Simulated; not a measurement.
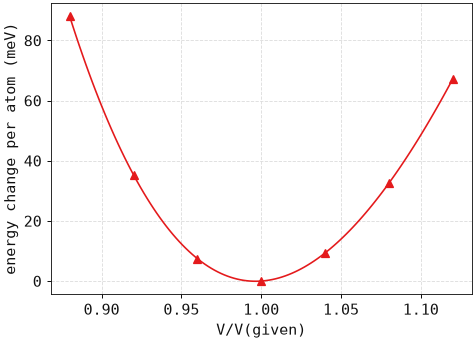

The picture above shows the energy change per atom against V/V(given).

Method: plane-wave DFT, scalar-relativistic PAW made under PBE with cores redone for the functional, no dispersion; the given relaxed cell is scaled uniformly, energy at zero smearing counts from the unscaled cell, pressure at the given Fermi-Dirac smearing is positive in compression. Level: PBE, no spin polarisation.

Q: For which of these solids was it computed?
A. Cr, Fd-3m (No. 227), 16.6 Å³/atom
B. Au, Pm-3m (No. 221), 20.8 Å³/atom
C. Tl, P6/mmm (No. 191), 31.7 Å³/atom

A: A, Cr: energy change per atom from 0.00 meV to 88.05 meV, V0 16.52 Å³/atom, B0 103 GPa. The others give: Tl, energy change per atom from 0.00 meV to 44.94 meV, V0 31.57 Å³/atom, B0 25.7 GPa; Au, energy change per atom from 0 meV to 132 meV, V0 20.76 Å³/atom, B0 106 GPa.

For Cr, limits of the calculation: held non-magnetic: a magnetic state may lie lower.

Cost: 21 timed runs behind this (PBE equation of state) took 2.4 to 9.8 s of wall time each (median 3.7 s), on one thread of Intel Xeon Platinum 8259CL (Skylake/Cascade Lake). The hosts were shared, so the times are rough. The program was a development build.
